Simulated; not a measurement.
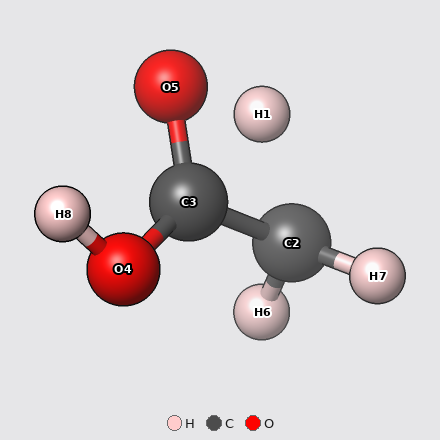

The system is the reacting system C₂H₄O₂ (one molecule; an intramolecular 1,3-shift); the picture shows the reference structure. 
- Coordinates scanned: (1) distance H1–O5 (bond that forms); (2) distance H1–C2 (bond that breaks).
- Relaxed at each point: all other coordinates.
- Grid: 12 × 12 points.
- Points are written as (first, second).
- Energies are in eV, from the lowest grid point.
- Energies and slopes of some neighbouring points disagree (a jump in structure or state, or too coarse a mesh). The reference is spin-restricted, so regions where a bond is pulled apart into radicals lie too high.
- All numbers below come from RKS PBE0-D4/def2-SVP.

Its coordinates:

```yaml
atoms:
  - { symbol: H, position_ang: [-0.9613, 0.7935, -0.5992] }
  - { symbol: C, position_ang: [-0.3319, -0.4056, -0.9264] }
  - { symbol: C, position_ang: [0.1163, 0.1716, 0.3559] }
  - { symbol: O, position_ang: [1.0047, -0.2879, 1.2004] }
  - { symbol: O, position_ang: [-0.5096, 1.2285, 0.5369] }
  - { symbol: H, position_ang: [-0.8408, -1.3750, -0.8235] }
  - { symbol: H, position_ang: [0.4573, -0.4558, -1.6905] }
  - { symbol: H, position_ang: [1.0654, 0.3306, 1.9463] }
```

Range: distance H1–O5 (bond that forms) from 0.873 to 2.673 Å; distance H1–C2 (bond that breaks) from 0.963 to 2.763 Å.

Q: What will the energy surface look like?

A: The lowest grid point is at (2.471 Å, 1.053 Å). Some other grid points that lie below all their computed neighbours, which need not make them true minima: (0.963 Å, 2.561 Å) (1.22 eV higher). The highest grid point, (0.873 Å, 0.963 Å), lies 10.42 eV above the lowest.

| second ↓, first → | 0.873 | 0.963 | 1.087 | 1.228 | 1.381 | 1.545 | 1.717 | 1.896 | 2.082 | 2.274 | 2.471 | 2.673 |
| --- | --- | --- | --- | --- | --- | --- | --- | --- | --- | --- | --- | --- |
| 2.763 | 1.63 | 1.34 | 1.61 | 2.33 | 3.24 | 4.19 | 5.07 | 5.72 | 6.05 | 6.11 | 5.94 | 5.78 |
| 2.561 | 1.49 | 1.22 | 1.52 | 2.26 | 3.20 | 4.17 | 5.06 | 5.64 | 5.76 | 5.67 | 5.50 | 5.48 |
| 2.364 | 1.48 | 1.22 | 1.53 | 2.28 | 3.22 | 4.19 | 5.03 | 5.32 | 5.25 | 5.14 | 5.03 | 4.95 |
| 2.172 | 1.61 | 1.33 | 1.63 | 2.37 | 3.29 | 4.22 | 4.79 | 4.76 | 4.65 | 4.53 | 4.41 | 4.33 |
| 1.986 | 1.86 | 1.56 | 1.82 | 2.52 | 3.39 | 4.10 | 4.20 | 4.11 | 3.97 | 3.83 | 3.71 | 3.64 |
| 1.807 | 2.27 | 1.92 | 2.12 | 2.73 | 3.41 | 3.64 | 3.54 | 3.38 | 3.21 | 3.05 | 2.94 | 2.87 |
| 1.635 | 2.87 | 2.45 | 2.53 | 2.94 | 3.20 | 3.04 | 2.83 | 2.60 | 2.39 | 2.23 | 2.11 | 2.06 |
| 1.471 | 3.73 | 3.18 | 3.04 | 3.11 | 2.78 | 2.44 | 2.11 | 1.82 | 1.58 | 1.40 | 1.29 | 1.24 |
| 1.318 | 4.91 | 4.72 | 3.76 | 3.04 | 2.45 | 1.94 | 1.50 | 1.14 | 0.86 | 0.67 | 0.57 | 0.54 |
| 1.177 | 6.47 | 5.65 | 4.28 | 3.20 | 2.34 | 1.65 | 1.10 | 0.68 | 0.38 | 0.18 | 0.08 | 0.06 |
| 1.053 | 8.45 | 7.00 | 5.19 | 3.74 | 2.62 | 1.75 | 1.10 | 0.63 | 0.30 | 0.10 | 0.00 | 0.01 |
| 0.963 | 10.42 | 8.51 | 6.32 | 4.57 | 3.23 | 2.24 | 1.52 | 1.00 | 0.66 | 0.45 | 0.36 | 0.38 |

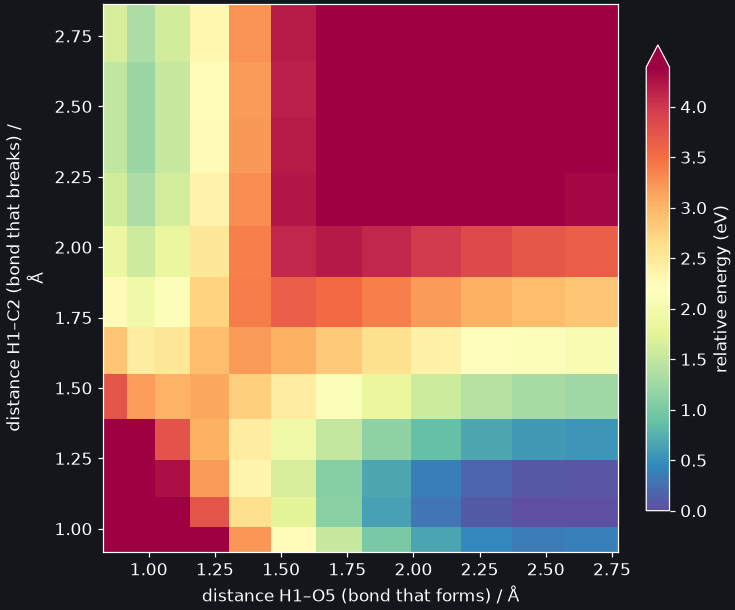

The picture shows one coloured cell a grid point, one colour for all values above the top of the scale.

Each point was launched as `dft run input.yaml --threads 1 --pin off --max-ram 2560MiB --backend cpu --events-out ev --progress --plain --runs-dir out`. The whole map (144 points run) took 22 min on 1 thread of Arm Neoverse V2, on a shared host.
